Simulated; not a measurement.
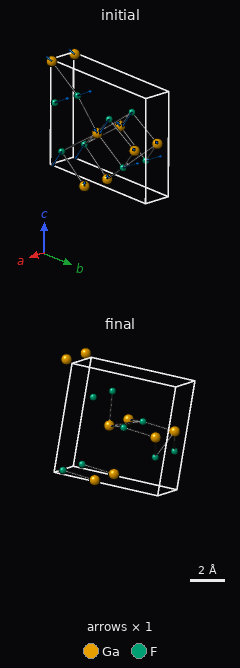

The structure of solid GaF (built on the rock salt_225 type) (coarse preliminary run) before (top) and after (bottom) a relaxation, at one scale. The blue arrows give the displacements (the part carried along by the change of the cell is left out), at their true length.

The picture is a ball-and-stick view of the cell of the calculation, repeated 2 × 1 × 1 with one cell outlined, seen slightly off an axis.

These are results of DFT PBE, scalar-relativistic, plane waves, PAW, not measurements.

The input:
```yaml
crystal:
  lattice:
    - [2.6486496736, 2.7348911886, -0.0213681998]
    - [2.5601657817, -2.6891436963, 5.2312349906]
    - [2.560650024, -2.6041551393, -5.1889828332]
  atoms:
    - { symbol: Ga, position: [0.4397752832, -0.0114829377, 0.5284419802] }
    - { symbol: Ga, position: [0.0122369945, 0.493842532, 0.4824337632] }
    - { symbol: Ga, position: [0.0377404787, 0.0194541014, -0.0093619611] }
    - { symbol: Ga, position: [0.5269181976, 0.4835583821, 1.0085961441] }
    - { symbol: F, position: [-0.0180580157, 0.2799309356, 0.756381144] }
    - { symbol: F, position: [0.4936543307, 0.7329537869, 0.7355402251] }
    - { symbol: F, position: [0.49230347, 0.2351305394, 0.2423038678] }
    - { symbol: F, position: [0.0154292609, 0.7666126602, 0.2556648367] }
basis:
  ecutwfc: 420
kpoints:
  mp_grid: { grid: [6, 4, 4] }
hamiltonian:
  xc: pbe
scf:
  occupations: { method: gaussian, width: 0.1 }
output:
  forces: true
  stress: true
  eigenvalues: true
relax:
  adjacent_minimum: "off"
  f_tol: 0.015
  max_steps: 120
  cell: { stress_tol: 0.15 }
```

Command:
```bash
dft run input.yaml --threads 1 --pin off --max-ram 2560MiB --backend cpu --events-out ev --progress --plain --runs-dir out
```

### What changed between the two?

The run was cut off at its time limit before it had confirmed the relaxation, so the last structure need not be the relaxed one. After 19 accepted moves (22 points after the start) the energy has fallen by 1.495 eV per cell of the calculation. The largest force component goes from 0.44 to 0.0078 eV/Å. The pressure goes from 0.32 to −0.02 GPa. The line search rejected the trial step at point 9 of the run, counted from 0. At 2 points the geometry stayed and the basis and grid were re-selected for the new cell (energy shift of 0.118 eV per cell of the calculation at most each time). The largest move relative to the cell is that of F7, 1.19 Å along [0 −1 −2]. Largest moves by element: F 1.19 Å, Ga 0.58 Å. The volume changes by +2.6 %, with a 3.807 → 3.315 Å (−12.9 %), b 6.415 → 6.725 Å (+4.8 %), c 6.345 → 6.721 Å (+5.9 %), α 109.5° → 90.0°, β 90.5° → 90.1°, γ 91.6° → 90.1°. Among the contacts that change: Ga2–F7 2.637 → 3.893 Å, Ga1–F5 2.655 → 3.894 Å, Ga3–F6 2.694 → 3.893 Å, Ga1–F5 (another image) 2.787 → 3.885 Å. Within 0.06 Å the space group is P1 at the start and Pmn2_1 at the end; at a tighter tolerance small leftover displacements or strains of the cell lower it.

Timing: the PBE cell relaxation behind this (8 atoms in its input) was stopped at its time limit after 14 min of wall time on one thread of Intel Xeon Platinum 8259CL (Skylake/Cascade Lake), with a peak memory of 0.66 GiB. The host was shared, so the time is rough. The program was a development build.
